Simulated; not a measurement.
This input was run:

```
crystal:
  lattice:
    - [0.0, 2.7362693763, 2.7362693763]
    - [2.8457201513, 0.0, 2.7362693763]
    - [2.8457201513, 2.7362693763, 0.0]
  atoms:
    - { symbol: Mg, position: [0.0, 0.0, 0.0] }
    - { symbol: Se, position: [0.5, 0.5, 0.5] }
kpoints:
  mp_grid: { grid: [6, 6, 6] }
  band_path:
    path:
      - [0.0, 0.0, 0.0]
      - [0.5, 0.0, 0.5]
      - [0.625, 0.25, 0.625]
      - [0.375, 0.375, 0.75]
      - [0.5, 0.5, 0.5]
      - [0.5, 0.25, 0.75]
    npoints: 1
hamiltonian:
  xc: hse06
scf:
  occupations: { method: fixed }
  n_extra_bands: 4
output:
  forces: true
  stress: true
  eigenvalues: true
  write_density: true
  write_potential: true
  elf: true
  volumetric_format: npy
```

Command:
```bash
dft run input.yaml --threads 2 --pin off --max-ram 2211MiB --backend cpu --events-out ev --progress --plain --runs-dir out
```

Predict the main features of the density of states.

There is a gap; over the k points computed it is 2.40 eV (indirect; the smallest direct gap is 3.12 eV). The upper group of valence states starts about 5.2 eV under the valence-band top, with a gap beneath it; it holds about 6 electrons a cell.

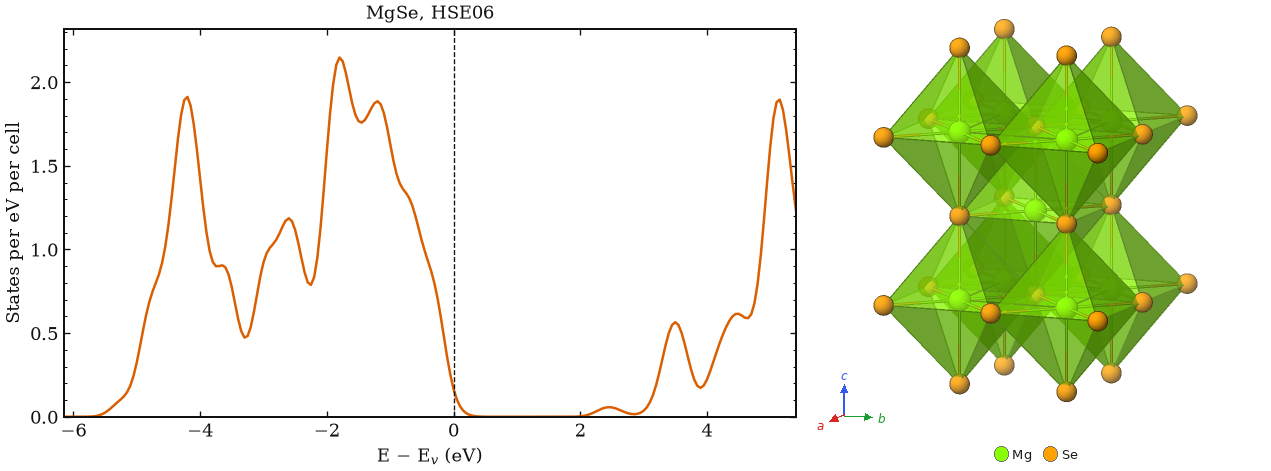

Density of states, beside the structure. Energies are counted from the top of the valence band. The curve is built from the levels of the k mesh with Gaussians 0.4 eV wide, which also blur the band edges.

Time and hardware: the HSE06 single point behind this (2 atoms in its input) took 1.8 min on 2 threads of Arm Neoverse N1. The host was shared, and the program was a development build.
